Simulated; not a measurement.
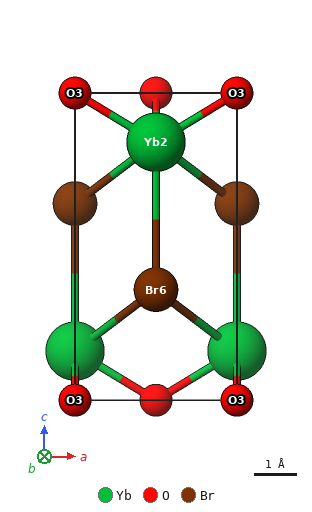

This is the input geometry for a relaxation of crystalline YbBrO (a generated structure, set up in P4/nmm). A ball-and-stick model of the cell of the calculation, seen along the b axis.

The start is a swapped structure.

Theory: DFT, PAW plane waves, r2SCAN.

Input file:
```yaml
crystal:
  lattice:
    - [3.858839, 0.0, 0.0]
    - [0.0, 3.858839, 0.0]
    - [0.0, 0.0, 7.319017]
  atoms:
    - { symbol: Yb, position: [0.0, 0.5, 0.16], spin: 1.0 }
    - { symbol: Yb, position: [0.5, 0.0, 0.84], spin: 1.0 }
    - { symbol: O, position: [0.0, 0.0, 0.0] }
    - { symbol: O, position: [0.5, 0.5, 0.0] }
    - { symbol: Br, position: [0.0, 0.5, 0.64] }
    - { symbol: Br, position: [0.5, 0.0, 0.36] }
kpoints:
  mp_grid: { grid: [6, 6, 4], shift: [0, 0, 0] }
magnetization:
  spin_polarized: true
scf:
  occupations: { method: fermi_dirac }
  lower_state_search: "off"
hamiltonian:
  pseudopotentials: { kind: paw }
  xc: r2scan
basis:
  ecutwfc: 500
  fft_grid_basis: typed
relax:
  max_steps: 40
  cell: { p_target: 0.0 }
output:
  forces: true
  stress: true
  eigenvalues: true
  bader: true
  populations: true
  elf: true
  write_potential: true
  volumetric_format: npy
  dos:
    e_range: [-12, 8]
    de: 0.05
    projected: { site_lists: { Br: [Br], O: [O], Yb: [Yb] } }
  write_density: true
checkpoint:
  read: saved_state
```

Launched with:
```bash
dft run input.yaml --threads 2 --pin off --max-ram 4096MiB --backend cpu --events-out ev --progress --plain --runs-dir out
```

Where does the relaxation end?

After 8 accepted moves (10 points after the start) the energy has fallen by 61.9 meV per atom. The largest force component goes from 1.2 to 0.00089 eV/Å. The pressure goes from −1.90 to 0.00 GPa. At 2 points the geometry stayed and the basis and grid were re-selected for the new cell (energy shift of 1.5 meV per atom at most each time). The largest moves relative to the cell, 0.34 Å, are those of Br5 and Br6. Br5 goes along +c. Largest moves by element: Br 0.34 Å, Yb 0.25 Å. O stays in place. The drawn cell changes as follows: a = b 3.859 → 3.760 Å (−2.6 %), c 7.319 → 8.656 Å (+18.3 %); the volume changes by +12.3 %. Some distances before and after: Yb1–Br5 3.513 → 4.745 Å, Yb1–Br5 (another image) 3.806 → 3.911 Å, Yb1–Yb2 3.596 → 3.493 Å, Yb1–O3 2.257 → 2.195 Å. Bonds break: Yb1–Br5 (3.51 → 4.75 Å), Yb2–Br6 (3.51 → 4.75 Å). Among the angles between lasting bonds that change: Yb1–Br6–Yb1 123.6° → 116.5°, Yb1–Br6–Yb1 77.1° → 73.9°. The space group stays P4/nmm (No. 129).

The structure at the end:

```
Yb O Br
1.0
     3.76018    0.00000    0.00000
     0.00000    3.76018    0.00000
     0.00000    0.00000    8.65643
Yb O Br
2 2 2
Cartesian
  3.7602 1.8801 1.1327
  1.8801 3.7602 7.5237
  3.7602 3.7602 0.0000
  1.8801 1.8801 0.0000
  3.7602 1.8801 5.8781
  1.8801 3.7602 2.7783
```

After the run, drawn alike:

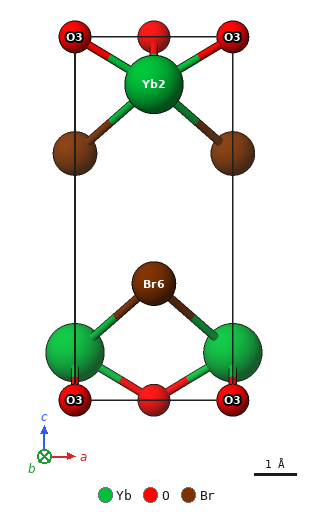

Limits of the set-up: 4f states are treated without a Hubbard U.

The run behind this (6 atoms in its input) needed 7.6 min on 2 threads of Arm Neoverse V1, with a peak memory of 0.87 GiB. The host was shared, so the time is rough. The program was a development build.
